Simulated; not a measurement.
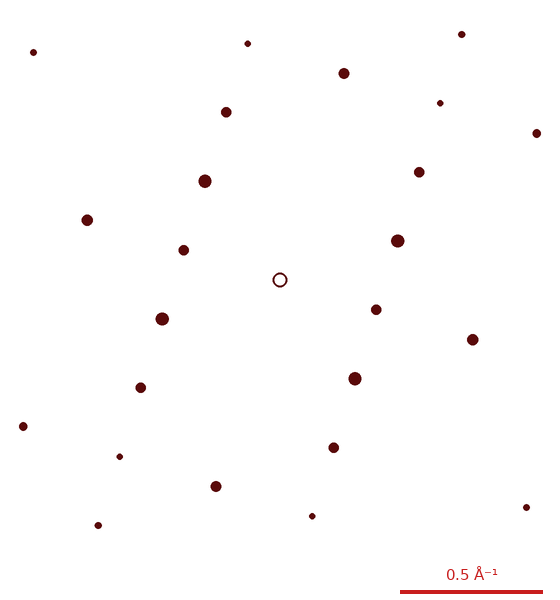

Computed electron diffraction pattern, 100 kV, single scattering only, B = 0.3 Å².

Candidate phases (model or computed cells):
A. Al, space group Fd-3m (No. 227), a = 6.097 Å
B. Al, space group P6_3/mmc (No. 194), a = 2.84 Å, c = 4.57 Å (hexagonal axes)
C. Al, space group P6/mmm (No. 191), a = 4.519 Å, c = 2.796 Å (hexagonal axes)
D. Al, space group P6_3/mmc (No. 194), a = 2.83 Å, c = 9.37 Å (hexagonal axes)

Q: Identify the phase and the zone axis.

A: Candidate C (Al), along [100] or an equivalent direction. The spots form a rectangular net whose two shortest vectors correspond to d = 3.91 Å and 2.80 Å, 90.0° apart. They index as 0 1 0 (itself too weak to see) and 0 0 1; no zone of the other candidates with indices up to 3 has this net. Some points of the net are extinct or too weak to see.

Cost: 4 timed runs behind this (inputs of 2 to 4 atoms) took 2.4 to 9.2 s of wall time each, on 2 threads of Arm Neoverse V1 or Arm Neoverse V2 (where recorded). Some hosts were shared, so the times are rough. The program was a development build.
